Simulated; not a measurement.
# Run report: AlIn$_{3}$Sb$_{4}$, band-structure calculation (part 2 of 2)

The same run, continued: AlIn$_{3}$Sb$_{4}$ (8 atoms in the cell); DFT, HSE06, plane waves, PAW, no spin polarisation; cutoff 420 eV, 4×4×4 k-mesh, Fermi–Dirac smearing of 0.02 eV. The structure was built on a prototype by a generator; it need not be a known phase. The geometry comes from this level: r2SCAN.

Geometry of the input (Å; fractional positions):
```
2.2844  1.3189  14.9174
-2.2844  1.3189  14.9174
0.0000  -2.6378  14.9174
Al 0.9999  -0.0001  -0.0001
In 0.2520  0.2520  0.2520
In 0.5000  0.5000  0.5000
In 0.7483  0.7483  0.7483
Sb 0.3155  0.3155  0.3155
Sb 0.5633  0.5633  0.5633
Sb 0.8115  0.8115  0.8115
Sb 0.0596  0.0596  0.0596
```

```
hybrid outer 2: dexx = +1.770e-6 eV, tail = 2.41e-8 eV, Δε = 1.35e-3 eV (about 3.03e-5 eV left of the loop's levels), ΔF = 2.88e-3 eV/Å (tail 4.36e-4)
NSCF: frozen V_eff on 8 k-points
hybrid SCF converged: 2 outer / 17 inner (+13 warm-up), last move |dexx| = 1.77e-6 eV, tail = 2.41e-8 eV
Stability not checked: this state was not tested for a lower state beside it, because the functional holds exact exchange (a hybrid, or Hartree-Fock), whose exchange loop this test does not read (fock_operator; see scf.lower_state_search)
Free energy (F): -43299.517842 eV
Frozen-core exchange: fock
Harris-Foulkes:  -43299.517842 eV  (|F-HF|=7.35e-10)
Internal energy: -43299.517842 eV  (E = F + TS)
E sigma→0 (E₀):  -43299.517842 eV
Fermi energy:    6.833068 eV
--- Per-component energies (eV) ---
  E_band       = -1210.467733
  E_kinetic    = 1579.403394
  E_local      = -12224.314550  (includes V_loc(G=0)·N_el)
  E_nonlocal   = 2562.832128
  E_hartree    = 5345.920530
  E_xc         = -987.584504
  E_vxc        = -569.478627  (∫ρ·V_xc dr)
  E_exx        = -262.919282  (= α·E_x^exact, valence–valence)
  E_paw        = -31263.350029  (= ΣΔE_a)
  E_vpaw       = -2724.912360  (= ΣTr[D̂ρ^β])
  E_aug_tail   = 0.000071  (compensation charges beyond the density's cutoff)
  E_ewald      = -8051.095681
  E_core_change = 1.590080  (= ΣΔE_core)
  E_smearing   = -0.000000  (= −TS)
  E_closure    = 0.000001  (closes the sum)
  Σ components = -43299.517842   (vs F -43299.517842, Δ=-7.28e-12)
--- Forces (eV/Å), atoms counted from 1 ---
  atom   1  Al    -0.00000000    -0.00000000     0.01174665
  atom   2  In    -0.00000000    -0.00000000     0.00240562
  atom   3  In    -0.00000000     0.00000000    -0.00255003
  atom   4  In    -0.00000000     0.00000000    -0.00998354
  atom   5  Sb     0.00000000     0.00000000    -0.00322548
  atom   6  Sb     0.00000000    -0.00000000     0.00228882
  atom   7  Sb     0.00000000    -0.00000000     0.00285989
  atom   8  Sb     0.00000000     0.00000000    -0.00359638
  max |Σ_I F_I| component: 5.44e-5 eV/Å
--- Stress (GPa, compression-positive) ---
        0.074075       0.000000       0.000000
        0.000000       0.074075       0.000000
        0.000000       0.000000      -0.435926
  P = ⅓ Tr σ = -0.0959 GPa (-0.959 kbar)
--- Band table (eV; the first three rows and the last of 13) ---
  k-point 0: bands = ["-24.3018", "-24.2842", "-24.2842", "-24.2680", "-24.2680", "-24.2271", "-24.2153", "-24.2153", "-24.2120", "-24.2004", "-24.2004", "-24.1948", "-24.1948", "-24.1800", "-24.1800", "-24.1738", "-24.1738", "-24.1706", "-24.1523", "-24.1523", "-9.9118", "-9.8955", "-9.8777", "-9.8774", "-9.8774", "-9.8669", "-9.8669", "-9.8540", "-9.8540", "-9.7980", "-9.7980", "-9.7905", "-9.7905", "-9.7784", "-9.7784", "-5.1629", "-4.6023", "-4.5540", "-3.6846", "0.4942", "2.6125", "2.8452", "5.2096", "5.2096", "5.7803", "5.7803", "5.9693", "5.9693", "6.4089", "6.4965", "6.4965", "7.1525", "7.6240", "8.0393", "8.2108", "9.9921", "9.9921"]
  k-point 1: bands = ["-24.3011", "-24.2845", "-24.2840", "-24.2680", "-24.2670", "-24.2266", "-24.2156", "-24.2150", "-24.2115", "-24.2006", "-24.2001", "-24.1948", "-24.1939", "-24.1800", "-24.1791", "-24.1740", "-24.1731", "-24.1701", "-24.1524", "-24.1519", "-9.9274", "-9.9107", "-9.8989", "-9.8670", "-9.8669", "-9.8580", "-9.8554", "-9.8467", "-9.8421", "-9.8040", "-9.7967", "-9.7950", "-9.7888", "-9.7824", "-9.7768", "-4.6401", "-4.1635", "-4.0357", "-3.3135", "0.5506", "1.6904", "2.2019", "2.9975", "3.4481", "4.0292", "4.5395", "4.7364", "4.8931", "5.5847", "5.7505", "5.7790", "8.3723", "8.5344", "8.8972", "9.1822", "9.6295", "10.4235"]
  k-point 2: bands = ["-24.3004", "-24.2849", "-24.2839", "-24.2680", "-24.2659", "-24.2262", "-24.2159", "-24.2148", "-24.2110", "-24.2009", "-24.1999", "-24.1948", "-24.1931", "-24.1799", "-24.1783", "-24.1742", "-24.1723", "-24.1695", "-24.1525", "-24.1515", "-9.9443", "-9.9254", "-9.9179", "-9.8589", "-9.8584", "-9.8512", "-9.8458", "-9.8374", "-9.8319", "-9.8099", "-9.7989", "-9.7930", "-9.7857", "-9.7854", "-9.7735", "-3.6995", "-3.5711", "-3.2100", "-3.1239", "0.4232", "0.4783", "0.6343", "0.6828", "3.7396", "3.7671", "4.0555", "4.3456", "4.5213", "4.5721", "5.1204", "5.2355", "8.1872", "8.5688", "8.6313", "8.6571", "9.2211", "9.2477"]
  k-point 12: bands = ["-24.3018", "-24.2842", "-24.2842", "-24.2680", "-24.2680", "-24.2271", "-24.2153", "-24.2153", "-24.2120", "-24.2004", "-24.2004", "-24.1948", "-24.1948", "-24.1800", "-24.1800", "-24.1738", "-24.1738", "-24.1706", "-24.1523", "-24.1523", "-9.9118", "-9.8955", "-9.8777", "-9.8774", "-9.8774", "-9.8668", "-9.8668", "-9.8540", "-9.8540", "-9.7980", "-9.7980", "-9.7905", "-9.7905", "-9.7784", "-9.7784", "-5.0377", "-4.9794", "-4.0339", "-3.9764", "1.0775", "1.2361", "4.5770", "4.8460", "5.2236", "5.2236", "5.6658", "5.6658", "6.1863", "6.1863", "6.3707", "6.3707", "7.5769", "7.9447", "8.1362", "8.2053", "10.1400", "10.1400"]
```

**File rho_z.tsv**
```
# z_ang	rho[e/angstrom^3]
# format = dft-planar-average/11
# lattice	2.284387458	1.318891714	14.917425813
# lattice	-2.284387458	1.318891714	14.917425813
# lattice	0.000000000	-2.637783428	14.917425813
# sites	8
# site	13	2.284387458	1.318891714	14.912506020
# site	49	0.000000000	-0.000000000	11.275866942
# site	49	0.000000000	-0.000000000	22.377941135
# site	49	0.000000000	-0.000000000	33.486250229
# site	51	0.000000000	-0.000000000	14.120716849
# site	51	0.000000000	-0.000000000	25.208509118
# site	51	0.000000000	-0.000000000	36.314420162
# site	51	0.000000000	-0.000000000	2.666117031
0.000000	2.831220e-1
0.473401	3.166820e-1
0.946803	3.360244e-1
1.420204	3.356284e-1
1.893606	3.255732e-1
2.367007	3.232827e-1
2.840408	3.411423e-1
3.313810	3.788292e-1
3.787211	4.231577e-1
4.260613	4.546625e-1
4.734014	4.586451e-1
5.207415	4.348782e-1
5.680817	3.988834e-1
6.154218	3.729090e-1
6.627620	3.726778e-1
7.101021	3.985098e-1
7.574422	4.353855e-1
8.047824	4.615632e-1
8.521225	4.613359e-1
8.994627	4.347011e-1
9.468028	3.975878e-1
9.941429	3.719733e-1
10.414831	3.724590e-1
10.888232	3.978136e-1
11.361633	4.315401e-1
11.835035	4.505289e-1
12.308436	4.376351e-1
12.781838	3.917963e-1
13.255239	3.292992e-1
13.728640	2.746641e-1
14.202042	2.474924e-1
14.675443	2.535387e-1
```

**File v_z.tsv**
```
# z_ang	v_es[eV]	v_tot[eV]
# format = dft-planar-average/11
# xc	hse06
# density_cutoff_ev	1680
# datasets	Al=:simpson_from_first_knot:soft:fock:shift=0	In=:simpson_from_first_knot:soft:fock:shift=0	Sb=:simpson_from_first_knot:soft:fock:shift=0
# lattice	2.284387458	1.318891714	14.917425813
# lattice	-2.284387458	1.318891714	14.917425813
# lattice	0.000000000	-2.637783428	14.917425813
# sites	8
# site	13	2.284387458	1.318891714	14.912506020
# site	49	0.000000000	-0.000000000	11.275866942
# site	49	0.000000000	-0.000000000	22.377941135
# site	49	0.000000000	-0.000000000	33.486250229
# site	51	0.000000000	-0.000000000	14.120716849
# site	51	0.000000000	-0.000000000	25.208509118
# site	51	0.000000000	-0.000000000	36.314420162
# site	51	0.000000000	-0.000000000	2.666117031
0.000000	5.263496e0	-1.656978e0
0.473401	5.286282e0	-1.641316e0
0.946803	5.163532e0	-1.799802e0
1.420204	4.932866e0	-2.083805e0
1.893606	4.675180e0	-2.396440e0
2.367007	4.484169e0	-2.639379e0
2.840408	4.403246e0	-2.767637e0
3.313810	4.411929e0	-2.789781e0
3.787211	4.444626e0	-2.779047e0
4.260613	4.426403e0	-2.826404e0
4.734014	4.330735e0	-2.960452e0
5.207415	4.185176e0	-3.146251e0
5.680817	4.050985e0	-3.310451e0
6.154218	3.991272e0	-3.382743e0
6.627620	4.028058e0	-3.334957e0
7.101021	4.135034e0	-3.200160e0
7.574422	4.241694e0	-3.073452e0
8.047824	4.272081e0	-3.045018e0
8.521225	4.218247e0	-3.118794e0
8.994627	4.117519e0	-3.244049e0
9.468028	4.027341e0	-3.349304e0
9.941429	4.008236e0	-3.364669e0
10.414831	4.083431e0	-3.263615e0
10.888232	4.227820e0	-3.077599e0
11.361633	4.380559e0	-2.883933e0
11.835035	4.481530e0	-2.745821e0
12.308436	4.521770e0	-2.652853e0
12.781838	4.537212e0	-2.577131e0
13.255239	4.584986e0	-2.486561e0
13.728640	4.708381e0	-2.327098e0
14.202042	4.899568e0	-2.091156e0
14.675443	5.109752e0	-1.835997e0
```

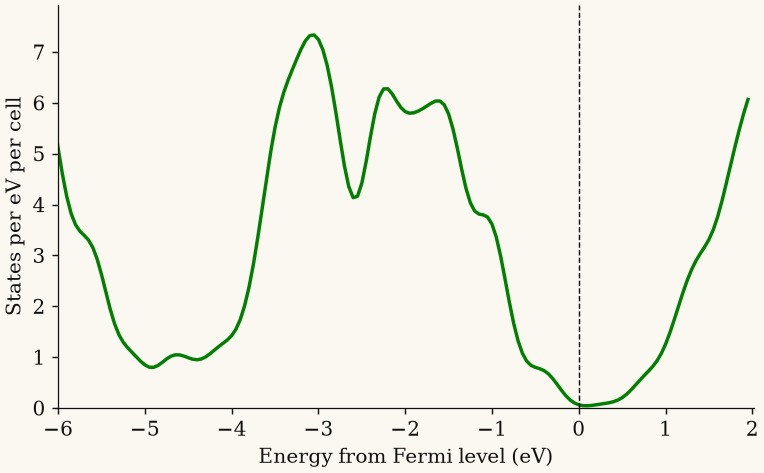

Figure 1. Density of states (the curve is built from the levels of the k mesh with Gaussians 0.4 eV wide, which also blur the band edges), with energies from the Fermi level. The curves stop near 2.0 eV above the Fermi level, where the computed bands end. Small ripples come from the finite k-point mesh.

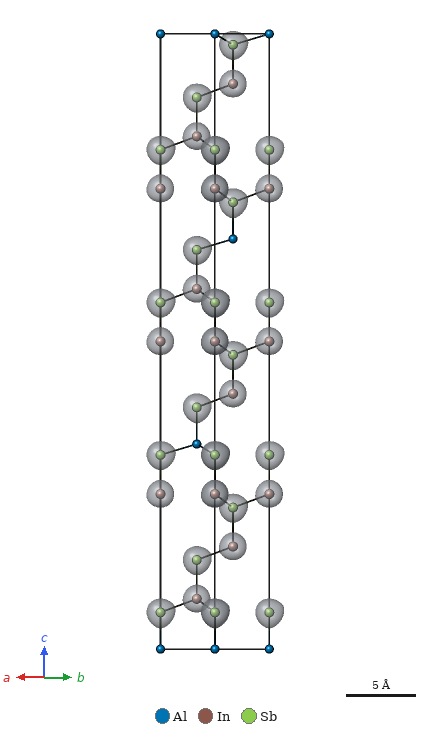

Figure 2. Isosurface of the valence charge density (pseudo) at 0.5 e/Å³ (grey), seen along [110]. Sticks mark near contacts. The outline is the cell set on symmetry axes. At this value the density breaks into separate islands; it holds about 70 % of the electrons treated as valence (semicore included). It is pinched off along the Al–Sb (2.67 Å), In–Sb (2.81 Å) and Al–Sb (2.75 Å) contacts. On the grid the lowest density along these lines, outside the cores, is 0.31 e/Å³ (Al–Sb, 2.67 Å), 0.36 e/Å³ (In–Sb, 2.81 Å) and 0.28 e/Å³ (Al–Sb, 2.75 Å). In a PAW calculation such maps are meaningful between the atoms, not at the nuclei.

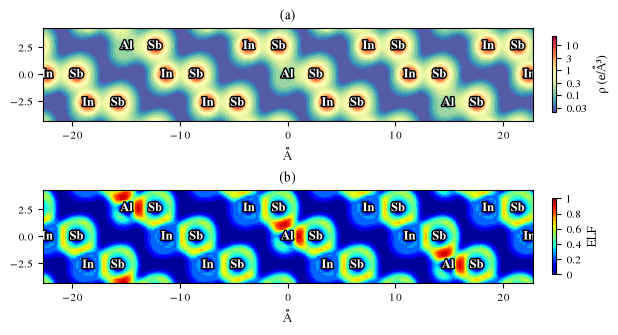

Figure 3. (a) valence pseudo-density; (b) electron localisation function on the (110) plane of the conventional cell. Al–Sb (2.67 Å): ρ is about 0.41 e/Å³ halfway; the ELF is about 0.85 at the midpoint. In–Sb (2.82 Å): ρ at the midpoint is about 0.37 e/Å³; the ELF peaks at about 0.70 between the atoms. Away from the nuclei the density in this plane falls to 0.008 e/Å³ at its lowest.

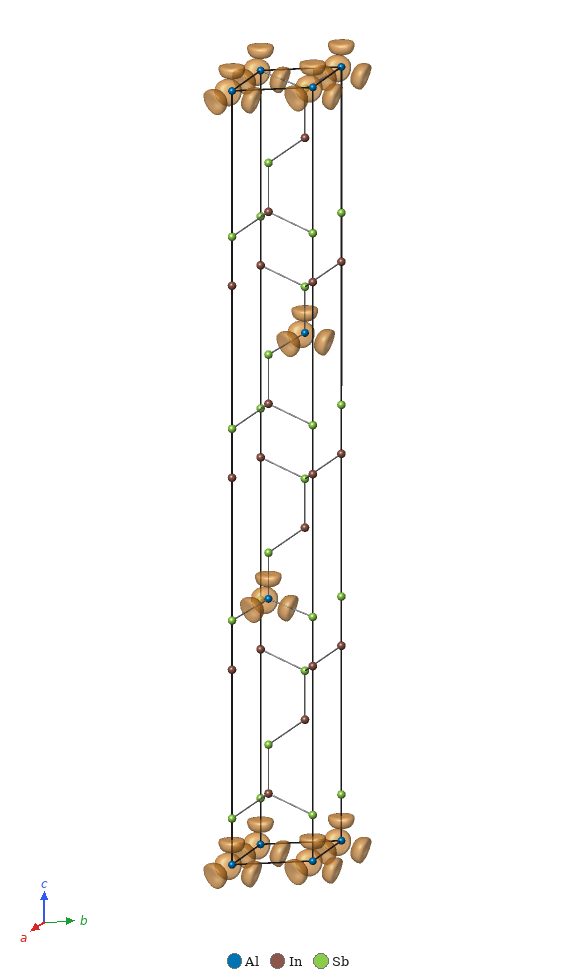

Figure 4. Isosurface of the electron localisation function at 0.75 (orange), seen slightly off an axis. Core shells and regions of very low density are left out. Sticks mark near contacts. The outline is the cell set on symmetry axes. The ELF exceeds this value in twelve regions between bonded Al–Sb atoms (shared pairs), counted in one cell of 24 atoms. Profiles from the grid: Al–Sb (2.67 Å): the ELF is about 0.85 at the midpoint. In–Sb (2.81 Å): the ELF peaks at about 0.70 between the atoms.

Time and hardware: the HSE06 single point behind this (8 atoms in its input) took 14 min (wall time) on 4 threads of Arm Neoverse N1, with a peak memory of 4.6 GiB. Command: `dft run input.yaml --threads 4 --pin off --max-ram 6451MiB --backend cpu --events-out ev --progress --plain --runs-dir out`. The host was shared, so the time is rough. The program was a development build.
